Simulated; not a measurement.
## BN: a changed input and its effect

System: BN (Fm-3m, 2 atoms in the cell).
Method of run 1: DFT, PBE, plane waves, PAW, no spin polarisation.

The structure was built on a prototype by a generator. The geometry comes from this level: r2SCAN (a point of a series of strains). Text and figures count atoms from 1; the logs count them from 0 in places.

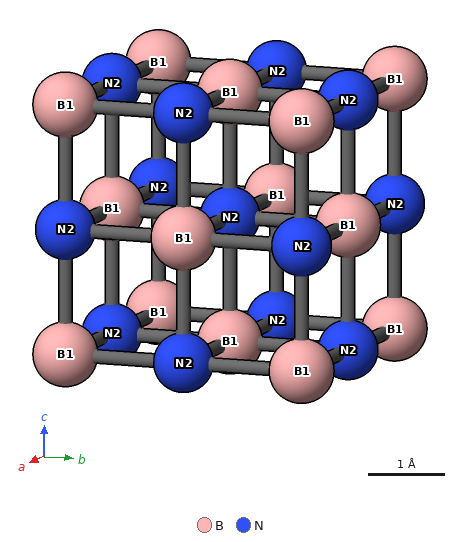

The structure (ball-and-stick view of the cell 4 times as large as that of the calculation, set on its symmetry axes, seen slightly off an axis; atoms are numbered from 1 in the order of the input). Near neighbours in the crystal (not all of them lie inside the picture): B has 6 N at 1.68 Å; N has 6 B at 1.68 Å.

### Input, run 1
```yaml
crystal:
  lattice:
    - [0.0, 1.6759929025, 1.6759929025]
    - [1.6759929025, 0.0, 1.6759929025]
    - [1.6759929025, 1.6759929025, 0.0]
  atoms:
    - { symbol: B, position: [0.0, 0.0, 0.0] }
    - { symbol: "N", position: [0.5, 0.5, 0.5] }
kpoints:
  mp_grid: { grid: [12, 12, 12] }
  band_path:
    path:
      - [0.0, 0.0, 0.0]
      - [0.5, 0.0, 0.5]
      - [0.625, 0.25, 0.625]
      - [0.375, 0.375, 0.75]
      - [0.5, 0.5, 0.5]
      - [0.5, 0.25, 0.75]
      - [0.0, 0.165365, -0.165365]
      - [0.0, 0.5, 0.5]
    npoints: 1
hamiltonian:
  xc: pbe
scf:
  occupations: { method: fermi_dirac, width: 0.02 }
  n_extra_bands: 4
output:
  forces: true
  stress: true
  eigenvalues: true
```

Command:
```bash
dft run input.yaml --threads 2 --pin off --max-ram 2211MiB --backend cpu --events-out ev --progress --plain --runs-dir out
```

Hardware: 2 threads of an x86-64 CPU, shared host.

### Output, shortened to warnings, some set-up lines, iterations and results (run 1)
```
Basis set: ecut = 420 eV, 169 PW (Γ), exchange–correlation on 32×32×32 points (8 copies of the dense FFT grid, shifted against one another)
Symmetry: 48 space group operations
k-points: 72 of 1728
Initial density: superposition of atomic densities (neutral atoms: chi_scale 0, normalization atom), corrected by the library's trained network
[...]
SCF iter   1: F=—  HF=-538.534054 eV  |F-HF|=—  |Δ(HF+E_count)|=         —  Δρ=1.93e-2  dr2=2.68e-2  ethr=1.77e-3  ⟨swp⟩=4.7  Hψ=3736  notcnv=0
SCF iter   2: F=—  HF=-538.527830 eV  |F-HF|=—  |Δ(HF+E_count)|=   6.22e-3  Δρ=4.72e-3  dr2=1.16e-3  ethr=3.35e-4  ⟨swp⟩=2.2  Hψ=1479  notcnv=0
SCF iter   3: F=—  HF=-538.527655 eV  |F-HF|=—  |Δ(HF+E_count)|=   1.74e-4  Δρ=1.52e-3  dr2=5.79e-5  ethr=1.45e-5  ⟨swp⟩=2.5  Hψ=1087  notcnv=0
SCF iter   4: F=—  HF=-538.527839 eV  |F-HF|=—  |Δ(HF+E_count)|=   1.83e-4  Δρ=1.11e-4  dr2=3.67e-7  ethr=7.24e-7  ⟨swp⟩=2.1  Hψ=857  notcnv=0
SCF iter   5: F=-538.527836 eV  HF=-538.527836 eV  |F-HF|=2.65e-9  |Δ(HF+E_count)|=   2.89e-6  Δρ=7.28e-6  dr2=1.16e-9  ethr=4.58e-9  ⟨swp⟩=2.2  Hψ=854  notcnv=0
SCF iter   6: F=-538.527836 eV  HF=-538.527836 eV  |F-HF|=5.04e-11  |Δ(HF+E_count)|=   2.88e-9  Δρ=8.73e-7  dr2=1.82e-11  ethr=1.45e-11  ⟨swp⟩=1.7  Hψ=1724  notcnv=0
SCF 1 converged in 6 iterations: F = -538.527836 eV  dr2 = 1.82e-11
NSCF: frozen V_eff on 8 k-points
SCF converged after 6 iterations
Free energy (F): -538.527836 eV
Harris-Foulkes:  -538.527836 eV  (|F-HF|=5.04e-11)
Internal energy: -538.527836 eV  (E = F + TS)
E sigma→0 (E₀):  -538.527836 eV
Fermi energy:    18.131923 eV
--- Per-component energies (eV) ---
  E_band       = 59.980955
  E_kinetic    = 191.620898
  E_local      = -113.224774  (includes V_loc(G=0)·N_el)
  E_nonlocal   = 56.701834
  E_hartree    = 33.022132
  E_xc         = -95.076744
  E_vxc        = -118.571990  (∫ρ·V_xc dr)
  E_paw        = -206.520915  (= ΣΔE_a)
  E_vpaw       = -22.589390  (= ΣTr[D̂ρ^β])
  E_aug_tail   = 0.000110  (compensation charges beyond the density's cutoff)
  E_ewald      = -405.050376
  E_smearing   = -0.000000  (= −TS)
  E_closure    = -0.000000  (closes the sum)
  Σ components = -538.527836   (vs F -538.527836, Δ=0.00e0)
--- Forces (eV/Å), atoms counted from 1 ---
  atom   1  B     -0.00000000     0.00000000    -0.00000000
  atom   2  N      0.00000000    -0.00000000    -0.00000000
  max |Σ_I F_I| component: 1.08e-29 eV/Å
--- Stress (GPa, compression-positive) ---
       64.948443      -0.000000       0.000000
        0.000000      64.948443      -0.000000
       -0.000000       0.000000      64.948443
  P = ⅓ Tr σ = 64.9484 GPa (649.484 kbar)
```

For run 2 the input was changed thus:
```diff
-  xc: pbe
+  xc: r2scan
-  occupations: { method: fermi_dirac, width: 0.02 }
+  occupations: { method: fixed }
```

What does this change do to the results?

The total energies belong to different methods, so their difference says nothing on which is more stable or more accurate. The gap on the mesh goes from 2.17 to 2.36 eV. The pressure goes from 64.95 to 61.47 GPa. The functional changes from PBE to r2SCAN. The number of SCF iterations is the same. The default cutoff goes from 420 to 500 eV with the change. The plane waves at Γ go from 169 to 259.

### Output, shortened to warnings, some set-up lines, iterations and results (run 2)
```
Basis set: ecut = 500 eV, 259 PW (Γ), exchange–correlation on 72×72×72 points (64 copies of the dense FFT grid, shifted against one another)
Symmetry: 48 space group operations
k-points: 72 of 1728
Initial density: superposition of atomic densities (neutral atoms: chi_scale 0, normalization atom), corrected by the library's trained network
[...]
SCF iter   1: F=—  HF=-539.899577 eV  |F-HF|=—  |Δ(HF+E_count)|=         —  Δρ=3.18e-2  dr2=7.88e-2  dr2_τ=3.69e-1  ethr=1.77e-3  ⟨swp⟩=4.0  Hψ=3321  notcnv=0  defer=125
SCF iter   2: F=—  HF=-540.037134 eV  |F-HF|=—  |Δ(HF+E_count)|=   1.38e-1  Δρ=8.95e-3  dr2=2.29e-3  dr2_τ=2.26e-3  ethr=9.85e-4  ⟨swp⟩=2.5  Hψ=1578  notcnv=0  defer=134
SCF iter   3: F=—  HF=-540.038419 eV  |F-HF|=—  |Δ(HF+E_count)|=   1.28e-3  Δρ=4.10e-3  dr2=5.80e-4  dr2_τ=5.25e-5  ethr=2.86e-5  ⟨swp⟩=2.2  Hψ=754  notcnv=0  defer=141
SCF iter   4: F=—  HF=-540.038556 eV  |F-HF|=—  |Δ(HF+E_count)|=   1.37e-4  Δρ=5.46e-4  dr2=2.25e-5  dr2_τ=1.68e-6  ethr=7.25e-6  ⟨swp⟩=3.0  Hψ=977  notcnv=0  defer=141
SCF iter   5: F=—  HF=-540.038551 eV  |F-HF|=—  |Δ(HF+E_count)|=   4.85e-6  Δρ=3.76e-5  dr2=3.52e-8  dr2_τ=1.34e-8  ethr=2.81e-7  ⟨swp⟩=2.4  Hψ=817  notcnv=0
SCF iter   6: F=-540.038551 eV  HF=-540.038551 eV  |F-HF|=4.38e-10  |Δ(HF+E_count)|=   9.86e-8  Δρ=6.77e-6  dr2=1.40e-9  dr2_τ=9.50e-11  ethr=4.40e-10  ⟨swp⟩=4.1  Hψ=3055  …
SCF 1 converged in 6 iterations: F = -540.038551 eV  dr2 = 1.40e-9
NSCF: frozen V_eff on 8 k-points
SCF converged after 6 iterations
Free energy (F): -540.038551 eV
Harris-Foulkes:  -540.038551 eV  (|F-HF|=4.38e-10)
Internal energy: -540.038551 eV  (E = F + TS)
E sigma→0 (E₀):  -540.038551 eV
Fermi energy:    16.941500 eV
--- Per-component energies (eV) ---
  E_band       = 55.757771
  E_kinetic    = 191.995869
  E_local      = -113.343394  (includes V_loc(G=0)·N_el)
  E_nonlocal   = 55.929554
  E_hartree    = 33.747168
  E_xc         = -93.732072
  E_vxc        = -130.301390  (∫ρ·V_xc dr)
  E_paw        = -209.537311  (= ΣΔE_a)
  E_vpaw       = -23.312662  (= ΣTr[D̂ρ^β])
  E_aug_tail   = 0.000016  (compensation charges beyond the density's cutoff)
  E_vtau       = 7.295740  (kinetic-family band-sum trace: ∫τ·v_τ [+ j·A + Jᵃ·Aᵃ] dr)
  E_ewald      = -405.050376
  E_core_change = -0.048007  (= ΣΔE_core)
  E_smearing   = -0.000000  (= −TS)
  E_closure    = -0.000000  (closes the sum)
  Σ components = -540.038551   (vs F -540.038551, Δ=0.00e0)
--- Forces (eV/Å), atoms counted from 1 ---
  atom   1  B     -0.00000000     0.00000000     0.00000000
  atom   2  N      0.00000000    -0.00000000     0.00000000
  max |Σ_I F_I| component: 9.30e-30 eV/Å
--- Stress (GPa, compression-positive) ---
       61.469049       0.000000       0.000000
       -0.000000      61.469049       0.000000
        0.000000       0.000000      61.469049
  P = ⅓ Tr σ = 61.4690 GPa (614.690 kbar)
```

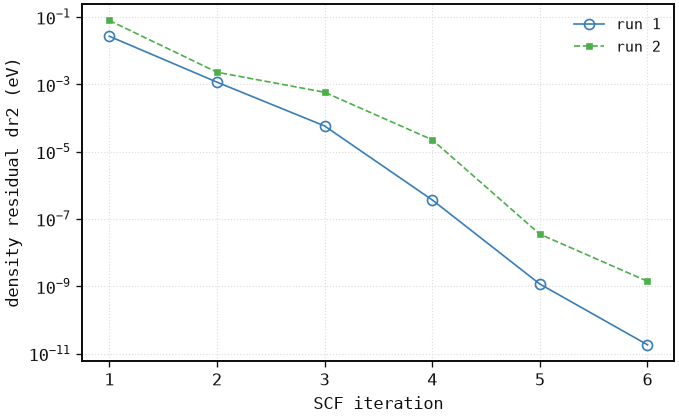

Convergence of the two runs: density residual dr2 against the SCF iteration. Run 1 takes 6 iterations in all, and run 2 takes 6.

### The two runs side by side

| quantity | run 1 | run 2 |
| --- | --- | --- |
| outcome | converged | converged |
| free energy per atom (eV) | −269.2639 | −270.0193 |
| gap on the mesh (eV) | 2.17 | 2.36 |
| pressure (GPa) | 64.95 | 61.47 |
| largest force (eV/Å) | 0.000 | 0.000 |
| SCF iterations | 6 | 6 |
| irreducible k-points | 72 | 72 |
| plane waves at Γ | 169 | 259 |
| wall time (shared host) | 2 s | 3.3 s |

For run 1: The cell is under a pressure of 65 GPa at this level, so it is not at its volume of zero pressure. For run 2: The cell is under a pressure of 61 GPa at this level, so it is not at its volume of zero pressure.
